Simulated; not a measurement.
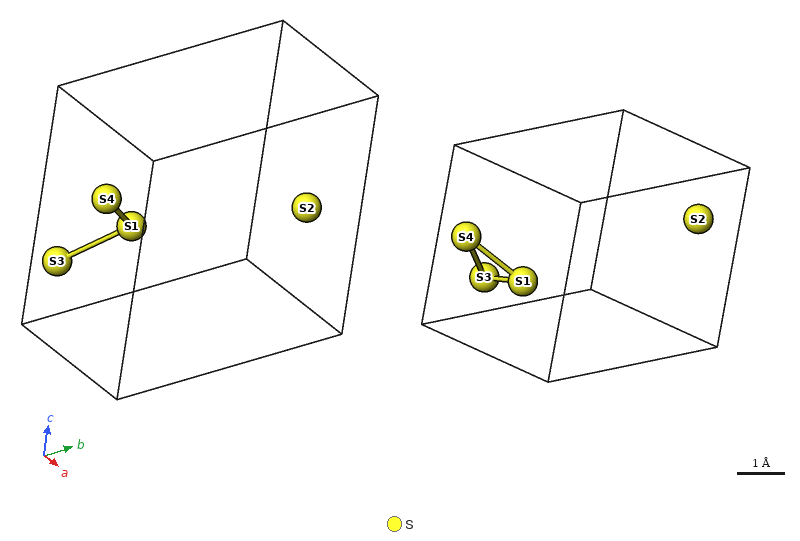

Two geometries of crystalline S (built on the random type) (coarse preliminary run), drawn at one scale. One is the start of a relaxation, the other its converged end. The picture is a ball-and-stick view of the cell of the calculation, seen slightly off an axis.

Level of theory: DFT PBE, scalar-relativistic, plane waves, PAW. Set-up: plane-wave cutoff 420 eV; k-point mesh 4 × 4 × 4; occupations gaussian; smearing width 0.1 eV; no spin polarisation; cell and atoms relaxed; force threshold 0.04 eV/Å; at most 70 steps.

Q: Which of the two is the end point?

A: The left one is the relaxed one. Case: random cell without symmetry. Over 25 accepted moves (28 points after the start) the energy falls by 4160 meV per atom. The largest force component goes from 56 to 0.016 eV/Å. The pressure goes from 48.92 to 0.02 GPa. The line search rejected the trial step at point 20 of the run, counted from 0. At 2 points the geometry stayed and the basis and grid were re-selected for the new cell (energy shift of 9.7 meV per atom at most each time). S4 moves most relative to the cell: 1.50 Å roughly along [2 1 1]. Cell: a 6.993 → 5.214 Å (−25.4 %), b 3.907 → 5.303 Å (+35.7 %), c 4.619 → 5.436 Å (+17.7 %), α 82.3° → 73.6°, β 66.9° → 88.3°, γ 87.7° → 90.1°. Volume +25.3 %. Some distances before and after: S2–S4 3.854 → 2.082 Å, S3–S4 2.037 → 3.454 Å, S1–S3 1.416 → 2.082 Å, S2–S3 2.640 → 2.057 Å. New near contacts form: S2–S3 (2.64 → 2.06 Å), S2–S4 (3.85 → 2.08 Å). Near contacts open: S3–S4 (2.04 → 3.45 Å). Among the angles between lasting bonds that change: S3–S1–S4 81.8° → 113.2°. The space group stays P1 (No. 1). The run took roughly 3 core-minutes on a shared host.
